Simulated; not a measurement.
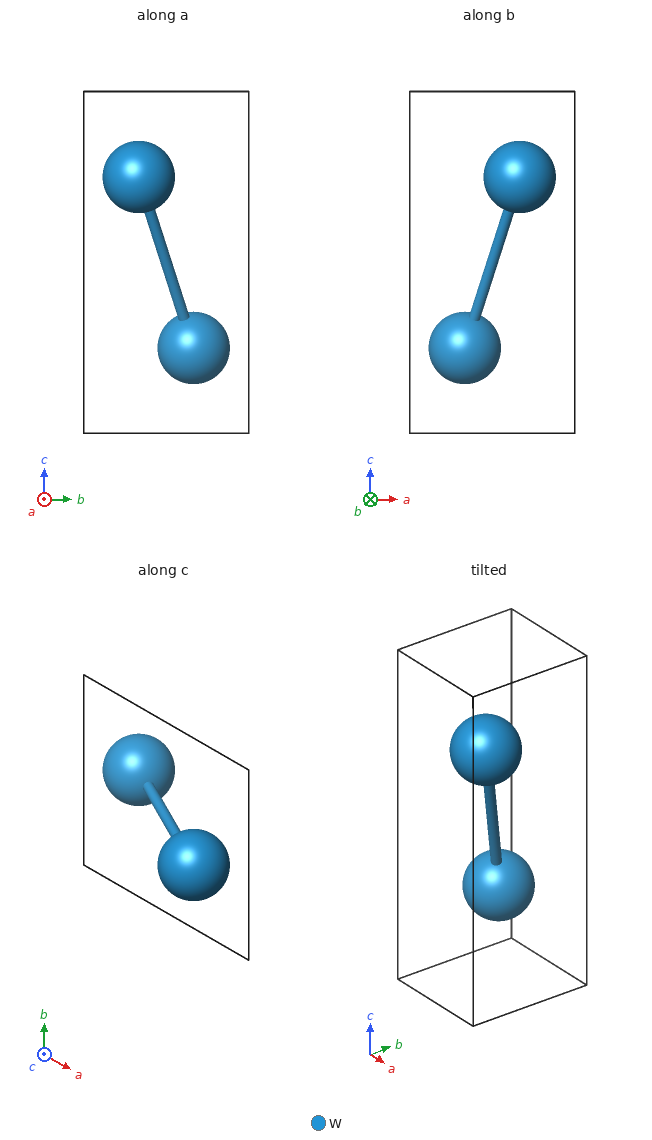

Ball-and-stick drawing of the structure, looking along the a axis, along the b axis, along the c axis and slightly off an axis. One conventional unit cell is framed, with atoms on its boundary repeated.

Lattice parameters: a = 2.8627 Å, b = 2.8627 Å, c = 5.1463 Å, α = 90.000°, β = 90.000°, γ = 120.000°.

Turn the picture into a CIF in P1 with every atom of the cell.

Answer.
```cif
data_structure
_symmetry_space_group_name_H-M 'P 1'
_symmetry_Int_Tables_number 1
_cell_length_a 2.8627
_cell_length_b 2.8627
_cell_length_c 5.1463
_cell_angle_alpha 90.000
_cell_angle_beta 90.000
_cell_angle_gamma 120.000
_cell_volume 36.52
loop_
_atom_site_label
_atom_site_type_symbol
_atom_site_fract_x
_atom_site_fract_y
_atom_site_fract_z
_atom_site_occupancy
W1 W 0.3333 0.6667 0.2500 1
W2 W 0.6667 0.3333 0.7500 1
```

The initial geometry was a structure type filled with this element by a generator (whether the element takes this form wasn't checked). Earlier steps of the study may have refined or changed the cell and positions. It was the input of a calculation with the program.

At this level of theory the cell isn't at rest (stretched, at -27 GPa), so its distances can differ from those at equilibrium, the more so the softer the solid.

Run time: the r2SCAN equation of state behind this (2 atoms in its input) needed 12 s of wall time on one thread of Intel Xeon Platinum 8259CL (Skylake/Cascade Lake). Launch command: `dft run input.yaml --threads 1 --pin off --max-ram 3584MiB --backend cpu --events-out ev --progress --plain --runs-dir out`. The host was shared with other jobs. The program was a development build.
